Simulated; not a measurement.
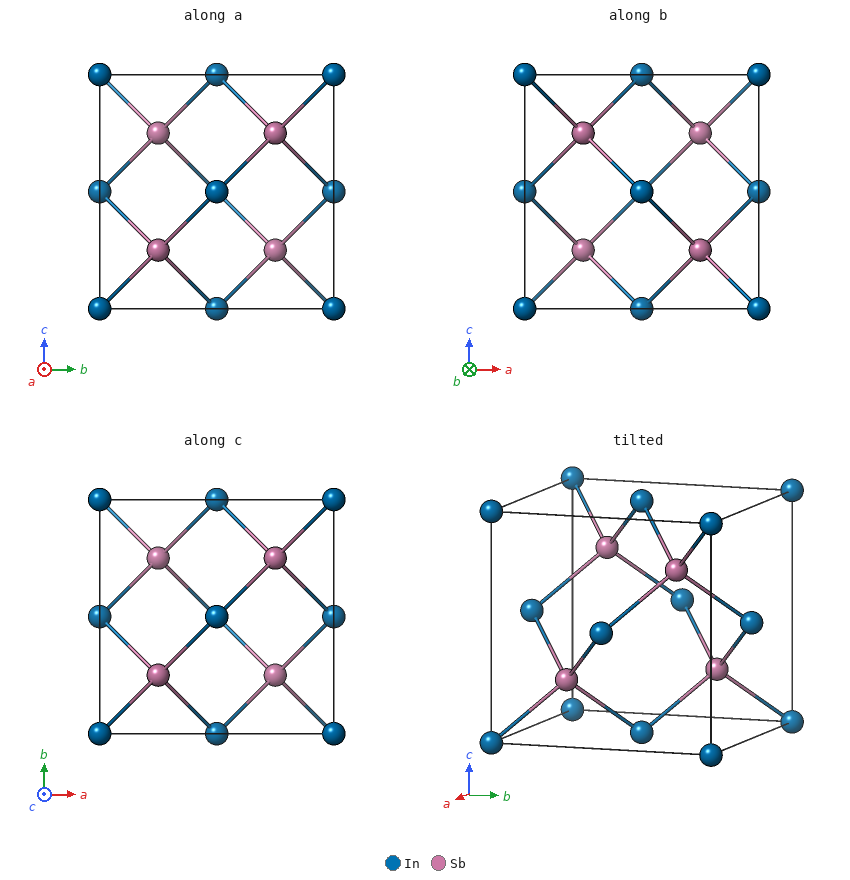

The figure gives a ball-and-stick picture of the atoms, viewed along the a axis, along the b axis, along the c axis and slightly off an axis. The conventional unit cell is outlined; an atom on or near a face, edge or corner is repeated at each equivalent position.

Lattice parameters: a = 6.559 Å, b = 6.559 Å, c = 6.559 Å, α = 90.00°, β = 90.00°, γ = 90.00°. Put a along x and b in the xy plane.

**Express the structure as a POSCAR file.**

```
In Sb
1.0
     6.559    0.000    0.000
     0.000    6.559    0.000
     0.000    0.000    6.559
In Sb
4 4
Direct
  0.0000 0.0000 0.0000
  0.0000 0.5000 0.5000
  0.5000 0.0000 0.5000
  0.5000 0.5000 0.0000
  0.2500 0.2500 0.7500
  0.2500 0.7500 0.2500
  0.7500 0.2500 0.2500
  0.7500 0.7500 0.7500
```

The structure was taken from a structure type filled with these elements by a generator (whether the compound takes this form wasn't checked). Earlier steps of the study may have refined or changed the cell and positions. It went into a calculation with the program.

Timing: the PBEsol single point behind this (2 atoms in its input) needed 0.34 s (wall time) on 4 threads of AMD EPYC 9R45 (Zen 5). The command was `dft run input.yaml --threads 4 --pin off --max-ram 3686MiB --backend cpu --events-out ev --progress --plain --runs-dir out`. The host was shared with other jobs. The program was a development build.
